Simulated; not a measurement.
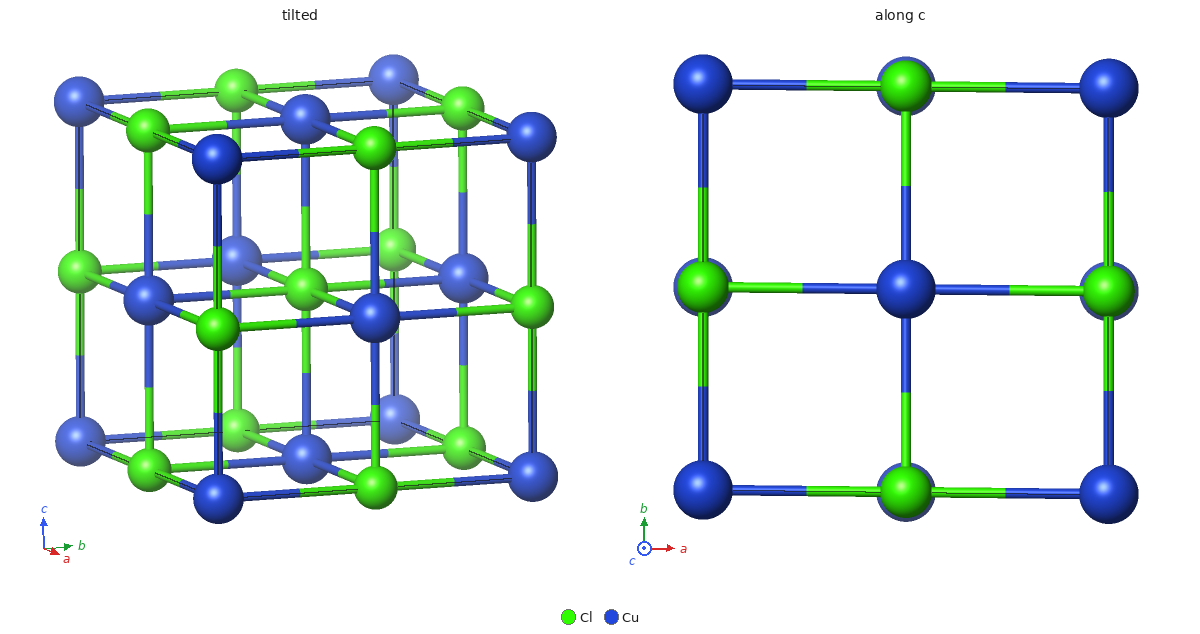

This ball-and-stick model is shown slightly off an axis and along the c axis. Lines trace the edges of the drawn cell (a repeat of the simulation cell).

CuCl, a = 5.055 Å, b = 5.055 Å, c = 5.055 Å, α = 90.60°, β = 90.60°, γ = 90.60°. Strictly the space group is R-3m (No. 166, within 0.01 Å). It is a distorted form of a face-centred cubic structure, space group Fm-3m (No. 225) within 0.25 Å: rock salt (NaCl type). Starting structure: a structure type filled with these elements by a generator (whether the compound takes this form wasn't checked). The cell was then strained or its atoms displaced on purpose. A calculation with the program used it as input.

This one geometry was computed with an electronic-structure code (DFT, plane waves, PAW) at three levels of theory: r2SCAN, PBE and HSE06. It was relaxed with r2SCAN and then strained.

Q: Which level gives the highest pressure at this volume, and what does that say about its equilibrium volume?

A: Highest: PBE (3.2 GPa) and HSE06 (3.6 GPa), which points to the largest equilibrium volume. Lowest, with the smallest volume: r2SCAN (1.1 GPa). Levels within 0.5 GPa of each other can't be told apart.

Q: How does the band gap change with the level of theory?

A: PBE: a gap of 0.41 eV, indirect; r2SCAN: a gap of 0.96 eV, indirect; HSE06: a gap of 2.36 eV, indirect.

Q: Collect the results in a table.

A:
| level | cutoff (eV) | k-mesh of the run's cell | gap (eV) | pressure (GPa) |
| --- | --- | --- | --- | --- |
| r2SCAN | 500 | 8×8×8 | 0.96 | 1.1 |
| PBE | 420 | 8×8×8 | 0.41 | 3.2 |
| HSE06 | 420 | 6×6×6 | 2.36 | 3.6 |

Gaps are taken on the k-mesh, the band path or extra points of each run.

Wall times with 2 atoms in the input: PBE single point, 1.6 s; r2SCAN single point, 3.4 s; HSE06 single point, 42 s. They ran on 4 threads of Arm Neoverse N1. Launch command: `dft run input.yaml --threads 4 --pin off --max-ram 3686MiB --backend cpu --events-out ev --progress --plain --runs-dir out`. Each time covers all that its run computed. The hosts were shared, and the program was a development build.
